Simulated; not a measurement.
# BeS: band-structure calculation

The run: band-structure calculation of BeS (I4/mmm, 2 atoms in the cell). Method and program: DFT, r2SCAN, plane waves, PAW, no spin polarisation.

The structure was built on a prototype by a generator. The geometry comes from this level: r2SCAN (a point of a series of strains). It belongs to a series of runs on one base structure; here: epitaxial_xy strain +0.4%.

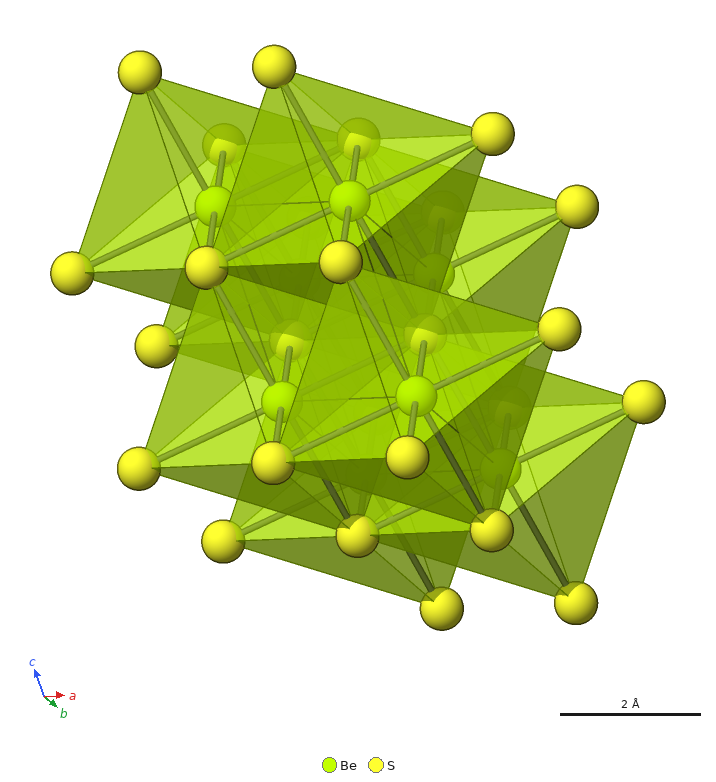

Figure 1. The structure as given in the input (polyhedral view of the reduced cell, seen at an oblique angle; polyhedra are completed across the faces of the cell).

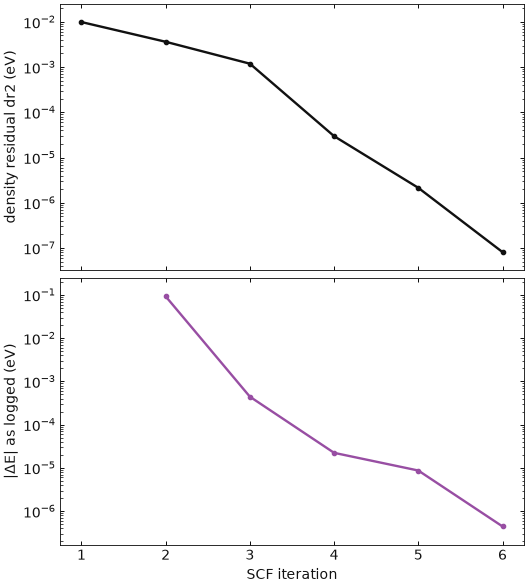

Figure 2. Convergence of the self-consistent field: density residual dr2 and size of the energy change against the SCF iteration. The residual falls at every step.

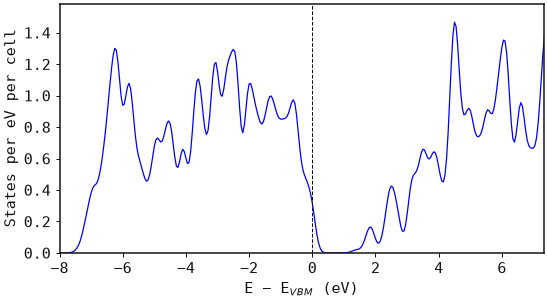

Figure 3. Density of states (the curve is built from the levels of the k mesh with Gaussians 0.3 eV wide, which also blur the band edges), with energies from the valence-band top. There is a gap of 1.33 eV on the k-point mesh. Small ripples come from the finite k-point mesh.

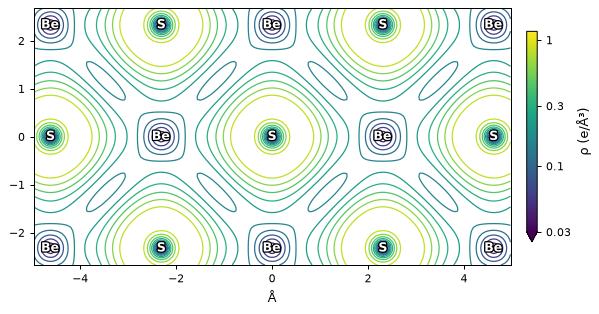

Figure 4. Valence electron density on the (110) plane of the conventional cell. The section cuts through Be and S sites. Be–S (2.31 Å): ρ at the midpoint is about 0.44 e/Å³. Away from the nuclei the density in this plane falls to 0.14 e/Å³ at its lowest. In a PAW calculation such maps are meaningful between the atoms, not at the nuclei.

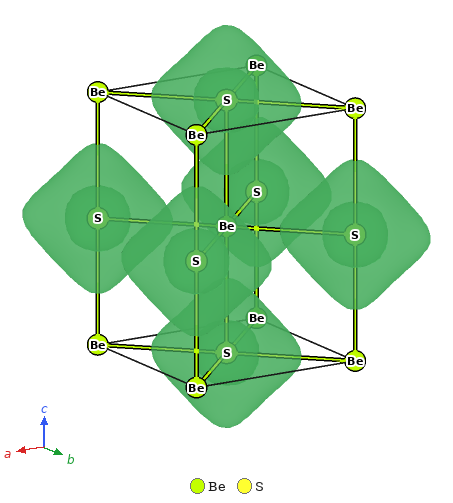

Figure 5. Isosurface of the electron localisation function at 0.75 (green), seen at an oblique angle. Only the valence region is drawn (cores and ρ < 0.01 e/Å³ removed). Sticks mark near contacts. The outline is the cell set on symmetry axes. Values along some short contacts: Be–S (2.31 Å): the ELF is about 0.85 at the midpoint.

These pictures come from the run below.

## Input file
```yaml
crystal:
  lattice:
    - [0.0, 2.3258712109, 2.3093480371]
    - [2.3258712109, 0.0, 2.3093480371]
    - [2.3258712109, 2.3258712109, 0.0]
  atoms:
    - { symbol: Be, position: [0.0, 0.0, 0.0] }
    - { symbol: S, position: [0.5, 0.5, 0.5] }
kpoints:
  mp_grid: { grid: [10, 10, 10] }
  band_path:
    path:
      - [0.0, 0.0, 0.0]
      - [0.5, 0.0, 0.5]
      - [0.625, 0.25, 0.625]
      - [0.375, 0.375, 0.75]
      - [0.5, 0.5, 0.5]
      - [0.5, 0.25, 0.75]
      - [0.15, 0.15, 0.3]
    npoints: 1
hamiltonian:
  xc: r2scan
scf:
  occupations: { method: fixed }
  n_extra_bands: 4
output:
  forces: true
  stress: true
  eigenvalues: true
  write_density: true
  write_potential: true
  elf: true
  volumetric_format: npy
```

Run as:
```bash
dft run input.yaml --threads 4 --pin off --max-ram 3686MiB --backend cpu --events-out ev --progress --plain --runs-dir out
```

## The program's output
```
scf.n_extra_bands = 4 over 4 filled bands (N_el = 8.0): the run solves 8 bands
Engine: dft, x86_64-unknown-linux-gnu
Pseudopotentials: kind: paw
Pseudopotential: Be, paw, valence charge 2, recommended cutoff 500 eV (meta_gga), Be.paw
Pseudopotential: S, paw, valence charge 6, recommended cutoff 500 eV (meta_gga), S.paw
Functional definition: r2SCAN
  parameter k0 = 0.174
  parameter k1 = 0.065
  parameter a1 = 4.9479
  exchange = r2scan_x(k0 = k0, k1 = k1, a1 = a1)
  correlation = r2scan_c
Crystal: 2 atoms, lattice volume = 24.986 Å³
Basis set: ecut = 500 eV, 609 PW (Γ), exchange–correlation on 96×96×96 points (64 copies of the dense FFT grid, shifted against one another)
Bands: 8, of which v1, the nominal top of the filled ones, is band 4 counted from 1 (3 counted from 0)
Symmetry: 16 space group operations
Space group: I4/mmm (ITA 139), of the structure as read, at distance tolerance 2.9e-5 Å
k-points: 102 of 1000
Non-local potential: Be, projectors of the file, l = 0: 2, l = 1: 2, l = 2: 1
Non-local potential: S, projectors of the file, l = 0: 2, l = 1: 2, l = 2: 2
PAW form: soft (Blöchl's): semilocal exchange-correlation on the pseudo side does not see the compensation charge
PAW frozen core: Be, regenerated for the run's functional (the file was generated under x = pbe(κ = 0.804, μ = 0.2195149727645171), c = pbe(β = 0.06672455060314922))
PAW frozen core: S, regenerated for the run's functional (the file was generated under x = pbe(κ = 0.804, μ = 0.2195149727645171), c = pbe(β = 0.06672455060314922))
PAW one-centre angular grid: Be, 302 points (default); XC on 255 of its mesh's 2635 points in the sphere
PAW one-centre angular grid: S, 302 points (default); XC on 160 Gauss nodes
Initial density: superposition of atomic densities (neutral atoms: chi_scale 0, normalization atom), corrected by the library's trained network
Initial wavefunctions: pseudopotential atomic-orbital guess
Functional: x = r2scan, c = r2scan; τ floored in thin density (d = 2e-4 eV/Å³)
SCF iter   1: F=—  HF=-1000.265934 eV  |F-HF|=—  |Δ(HF+E_count)|=         —  Δρ=6.29e-3  dr2=9.91e-3  dr2_τ=1.89e-2  ethr=1.77e-3  ⟨swp⟩=5.0  Hψ=5821  notcnv=0  defer=195
preconditioner: auto → none  [insulator: Δε(μ)=1.207 eV  Ē_g=13.495 eV  n_scr=0 (ndim 8)  ℏωp=21.0 eV  f_vac=0.000  ε∞_Penn≈3.4]
SCF iter   2: F=—  HF=-1000.358564 eV  |F-HF|=—  |Δ(HF+E_count)|=   9.26e-2  Δρ=3.94e-3  dr2=3.63e-3  dr2_τ=2.87e-5  ethr=1.24e-4  ⟨swp⟩=2.1  Hψ=2259  notcnv=0  defer=195
SCF iter   3: F=—  HF=-1000.359007 eV  |F-HF|=—  |Δ(HF+E_count)|=   4.43e-4  Δρ=1.82e-3  dr2=1.19e-3  dr2_τ=3.23e-5  ethr=4.53e-5  ⟨swp⟩=2.0  Hψ=1414  notcnv=0  defer=202
SCF iter   4: F=—  HF=-1000.359029 eV  |F-HF|=—  |Δ(HF+E_count)|=   2.23e-5  Δρ=3.27e-4  dr2=2.97e-5  dr2_τ=1.00e-6  ethr=1.49e-5  ⟨swp⟩=2.6  Hψ=1381  notcnv=0  defer=203
SCF iter   5: F=—  HF=-1000.359038 eV  |F-HF|=—  |Δ(HF+E_count)|=   8.69e-6  Δρ=8.48e-5  dr2=2.14e-6  dr2_τ=2.25e-8  ethr=3.71e-7  ⟨swp⟩=2.3  Hψ=1221  notcnv=0  defer=11
SCF iter   6: F=-1000.359038 eV  HF=-1000.359038 eV  |F-HF|=4.15e-9  |Δ(HF+E_count)|=   4.43e-7  Δρ=1.62e-5  dr2=8.12e-8  dr2_τ=8.75e-10  ethr=1.25e-9  ⟨swp⟩=8.1  Hψ=6361  notcnv=0
SCF 1 converged in 6 iterations: F = -1000.359038 eV  dr2 = 8.12e-8
  greatest PAW one-centre occupation: 0.872 electrons in one spin orbital (limit 2), on the S atom at site 1 (counted from 0), in its partial waves of l = 0
NSCF: frozen V_eff on 7 k-points
SCF converged after 6 iterations
Free energy (F): -1000.359038 eV
Harris-Foulkes:  -1000.359038 eV  (|F-HF|=4.15e-9)
Internal energy: -1000.359038 eV  (E = F + TS)
E sigma→0 (E₀):  -1000.359038 eV
Fermi energy:    7.686335 eV
--- Per-component energies (eV) ---
  E_band       = 14.015555
  E_kinetic    = 127.235812
  E_local      = -79.019594  (includes V_loc(G=0)·N_el)
  E_nonlocal   = 31.681019
  E_hartree    = 26.139502
  E_xc         = -111.028600
  E_vxc        = -117.411578  (∫ρ·V_xc dr)
  E_paw        = -670.145407  (= ΣΔE_a)
  E_vpaw       = -6.104231  (= ΣTr[D̂ρ^β])
  E_aug_tail   = 0.000001  (compensation charges beyond the density's cutoff)
  E_vtau       = 5.352818  (kinetic-family band-sum trace: ∫τ·v_τ [+ j·A + Jᵃ·Aᵃ] dr)
  E_ewald      = -325.099978
  E_core_change = -0.121794  (= ΣΔE_core)
  E_smearing   = -0.000000  (= −TS)
  E_closure    = 0.000000  (closes the sum)
  Σ components = -1000.359038   (vs F -1000.359038, Δ=0.00e0)
--- Forces (eV/Å), atoms counted from 1 ---
  atom   1  Be    -0.00000000     0.00000000     0.00000000
  atom   2  S      0.00000000     0.00000000     0.00000000
  max |Σ_I F_I| component: 2.96e-30 eV/Å
--- Stress (GPa, compression-positive) ---
       -0.668453       0.000000       0.000000
        0.000000      -0.668453       0.000000
        0.000000       0.000000      -0.012371
  P = ⅓ Tr σ = -0.4498 GPa (-4.498 kbar)
--- Band table (eV; the first three rows and the last of 102) ---
  k-point 0: bands = ["-7.9824", "7.4041", "7.4928", "7.4928", "13.8980", "16.9943", "16.9943", "17.0843"]
  k-point 1: bands = ["-7.8283", "6.5287", "7.3939", "7.4406", "14.2839", "16.5463", "16.6586", "16.7529"]
  k-point 2: bands = ["-7.3822", "4.5961", "7.3047", "7.3271", "13.9843", "14.8114", "14.9206", "17.6272"]
  k-point 101: bands = ["-4.5250", "0.8147", "4.4644", "4.4644", "9.0208", "12.5508", "20.6591", "20.6591"]
```

## File bands.tsv
```
# k_distance	band_0	band_1	band_2	band_3	band_4	band_5	band_6	band_7
# fermi_ev = 7.686335
# lock_threshold_ev = 1e-6
# [0, 0, 0] at k_distance = 0.000000
# [0.5, 0, 0.5] at k_distance = 1.350717
# [0.625, 0.25, 0.625] at k_distance = 1.829978
# [0.375, 0.375, 0.75] at k_distance = 2.658109
# [0.5, 0.5, 0.5] at k_distance = 3.489201
# [0.5, 0.25, 0.75] at k_distance = 4.447725
# [0.15, 0.15, 0.3] at k_distance = 5.431061
# levels_relative_to = fermi_ev
# free_energy_ev = -1000.359038
# largest_residual_norms_ev = 3.179e-4 1.263e-3 1.367e-3 1.165e-3 1.003e-3 8.797e-4 1.214e-3 1.170e-3
0.000000	-15.668784	-0.282234	-0.193578	-0.193578	6.211701	9.307989	9.307989	9.397949
1.350717	-12.271861	-6.871777	-3.233774	-3.119632	1.414389	4.897581	12.882414	13.160538
1.829978	-12.348059	-6.144548	-5.224774	-2.466624	2.766375	8.162072	8.857833	12.351736
2.658109	-12.315235	-6.153342	-5.206750	-2.516408	2.685639	8.094715	8.871061	12.311247
3.489201	-13.321874	-7.365153	-0.510193	-0.466030	4.495435	4.534191	4.882206	11.218153
4.447725	-12.207188	-5.486469	-5.483756	-3.952500	5.355609	6.250717	9.927375	9.974091
5.431061	-14.781724	-3.296110	-2.055234	0.061132	5.917731	6.311724	8.643221	8.669882
```

## File rho_z.tsv
```
# z_ang	rho[e/angstrom^3]
# format = dft-planar-average/11
# lattice	0.000000000	2.325871211	2.309348037
# lattice	2.325871211	0.000000000	2.309348037
# lattice	2.325871211	2.325871211	0.000000000
# sites	2
# site	4	0.000000000	0.000000000	0.000000000
# site	16	2.325871211	2.325871211	2.309348037
0.000000	1.579866e-1
0.137053	1.638585e-1
0.274107	1.812165e-1
0.411160	2.093848e-1
0.548213	2.472080e-1
0.685266	2.923340e-1
0.822320	3.402161e-1
0.959373	3.840827e-1
1.096426	4.168697e-1
1.233479	4.346332e-1
1.370533	4.390921e-1
1.507586	4.368092e-1
1.644639	4.350135e-1
1.781693	4.368092e-1
1.918746	4.390921e-1
2.055799	4.346332e-1
2.192852	4.168697e-1
2.329906	3.840827e-1
2.466959	3.402161e-1
2.604012	2.923340e-1
2.741066	2.472080e-1
2.878119	2.093848e-1
3.015172	1.812165e-1
3.152225	1.638585e-1
```

## File v_z.tsv
```
# z_ang	v_es[eV]	v_tot[eV]
# format = dft-planar-average/11
# xc	r2scan
# density_cutoff_ev	2000
# datasets	Be=:simpson_from_first_knot:soft:shift=0	S=:simpson_from_first_knot:soft:shift=0
# lattice	0.000000000	2.325871211	2.309348037
# lattice	2.325871211	0.000000000	2.309348037
# lattice	2.325871211	2.325871211	0.000000000
# sites	2
# site	4	0.000000000	0.000000000	0.000000000
# site	16	2.325871211	2.325871211	2.309348037
0.000000	2.586171e0	-6.555750e0
0.137053	2.779746e0	-6.494582e0
0.274107	3.291679e0	-6.308201e0
0.411160	3.951748e0	-6.016467e0
0.548213	4.522496e0	-5.843373e0
0.685266	4.690067e0	-6.171860e0
0.822320	4.243887e0	-7.150424e0
0.959373	3.287180e0	-8.596234e0
1.096426	2.258232e0	-1.000698e1
1.233479	1.507017e0	-1.103460e1
1.370533	1.068846e0	-1.173515e1
1.507586	8.606252e-1	-1.213761e1
1.644639	7.991716e-1	-1.225586e1
1.781693	8.606252e-1	-1.213761e1
1.918746	1.068846e0	-1.173515e1
2.055799	1.507017e0	-1.103460e1
2.192852	2.258232e0	-1.000698e1
2.329906	3.287180e0	-8.596234e0
2.466959	4.243887e0	-7.150424e0
2.604012	4.690067e0	-6.171860e0
2.741066	4.522496e0	-5.843373e0
2.878119	3.951748e0	-6.016467e0
3.015172	3.291679e0	-6.308201e0
3.152225	2.779746e0	-6.494582e0
```

## Results in brief

```csv
quantity,value
outcome,converged
space group (tolerance 0.01 Å),I4/mmm (139)
electrons treated,8
free energy,−1000.3590 eV
Fermi energy,7.686 eV
gap on the k-point mesh,1.33 eV
pressure,−0.45 GPa
largest force (length of the vector),under 0.001 eV/Å
hardware,"4 threads of an x86-64 CPU, shared host"
wall time,0.64 s (CPU time 2 s)
peak memory,0.48 GiB
```
